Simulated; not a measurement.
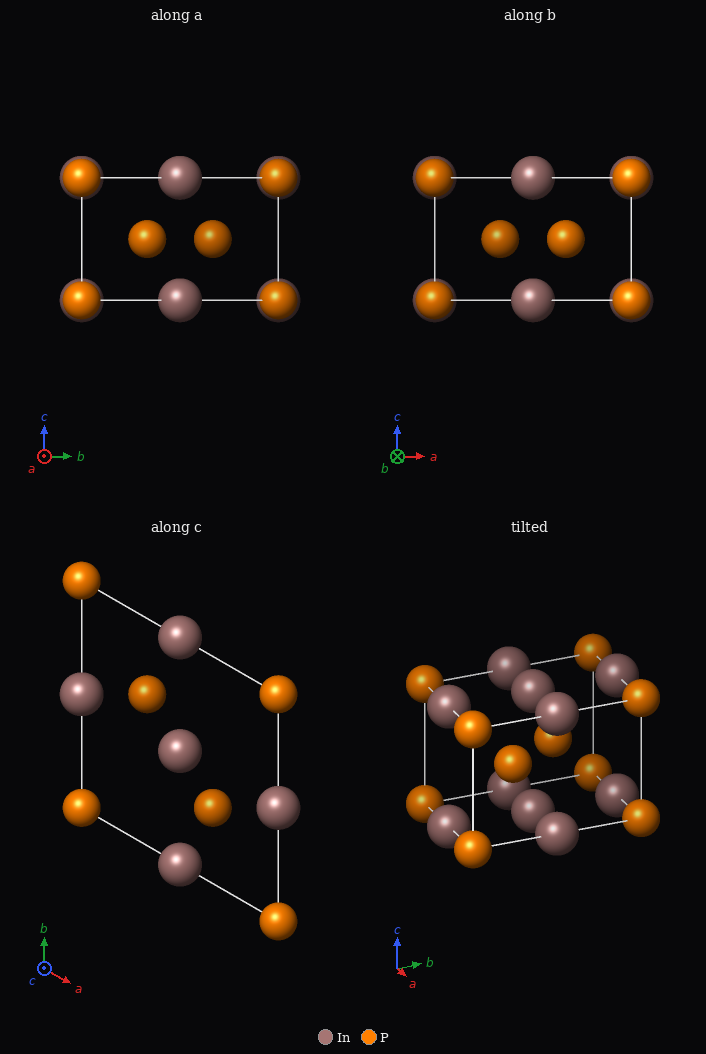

Spheres-only representation of a periodic structure, projected along the a axis, along the b axis, along the c axis and slightly off an axis. One conventional unit cell is framed, with atoms on its boundary repeated.

Lattice parameters: a = 6.807 Å, b = 6.807 Å, c = 3.672 Å, α = 90.00°, β = 90.00°, γ = 120.00°. Put a along x and b in the xy plane.

**Express the structure as a POSCAR file.**

```
In P
1.0
     6.807    0.000    0.000
    -3.404    5.895    0.000
     0.000    0.000    3.672
In P
3 3
Direct
  0.5000 0.0000 0.0000
  0.5000 0.5000 0.0000
  0.0000 0.5000 0.0000
  0.0000 0.0000 0.0000
  0.3333 0.6667 0.5000
  0.6667 0.3333 0.5000
```

The model was built from a textbook structure type filled with these elements (whether it is the usual form wasn't checked). This is the structure after a relaxation with the program, DFT PBE, scalar-relativistic, plane waves, PAW.

Timing: the PBE cell relaxation behind this (6 atoms in its input) took 21 s of wall time on one thread of Intel Xeon 6975P-C (Granite Rapids), with a peak memory of 0.51 GiB. The host was shared, so the time is rough. The program was a development build.
